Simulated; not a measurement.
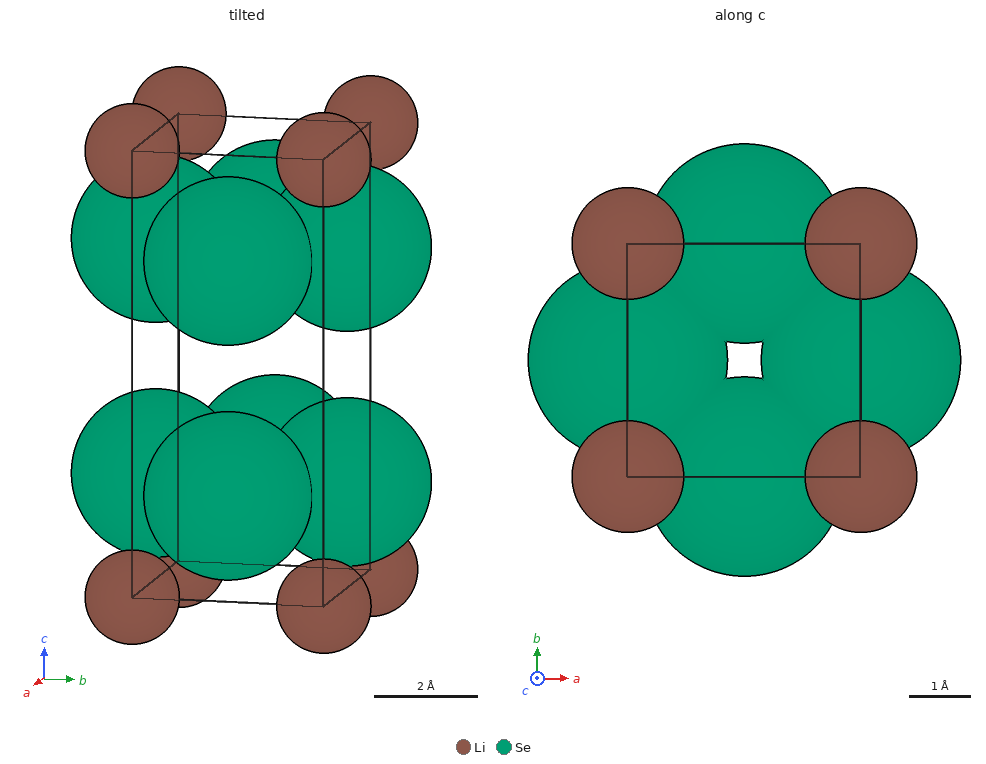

Space-filling representation of a periodic structure, projected slightly off an axis and along the c axis. The wireframe shows the conventional unit cell. Cell: a = 3.83 Å, b = 3.83 Å, c = 8.83 Å, α = 90.00°, β = 90.00°, γ = 90.00°.

Starting structure: a structure type filled with these elements by a generator (whether the compound takes this form wasn't checked). Earlier steps of the study may have refined or changed the cell and positions. A calculation with the program used it as input.

What can be read from this drawing?

Answer. The stoichiometry is LiSe4. Space group: P4/mmm (No. 123). Lattice: primitive tetragonal. The cell comprises 1 formula unit: 1 Li, 4 Se. Li is surrounded by eight Se in a distorted cubic arrangement at about 2.8 Å. Each Se is bonded to four Se and two Li (about 2.7 Å to Se, 2.8 Å to Li).

Electronic-structure method: DFT PBE, scalar-relativistic, plane waves, PAW. Parameters: a cutoff energy of 420 eV, k-points about 0.18 Å⁻¹ apart, Gaussian smearing of 0.1 eV, no spin polarisation.

What does the calculation say: metal or gapped?

Answer. No gap: in this calculation bands cross the Fermi level.

List the Bader charges.

Answer. Li +0.88 e; Se -0.22 e.

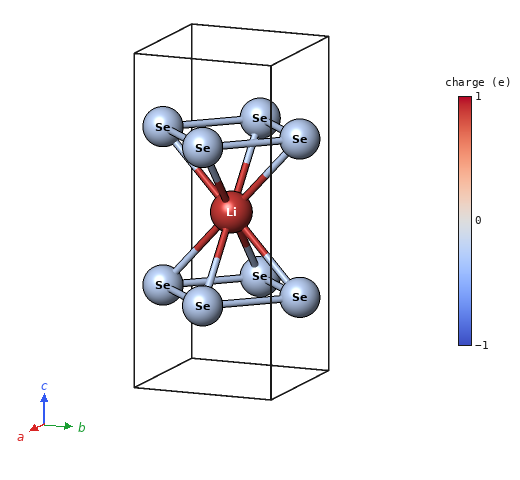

The atoms coloured by those charges. The run's cell of 5 atoms is drawn, so axes and origin can differ from the first picture.

Does the calculation find this structure at rest?

Answer. Yes. All forces vanish to within 0.01 eV/Å. The pressure is 0.0 GPa, close to zero.

Cost: the PBE single point behind this (5 atoms in its input) took 92 s of wall time on one thread of Arm Neoverse V1, with a peak memory of 0.74 GiB. Launch command: `dft run input.yaml --threads 1 --pin off --max-ram 2560MiB --backend cpu --events-out ev --progress --plain --runs-dir out`. The host was shared, and the program was a development build.
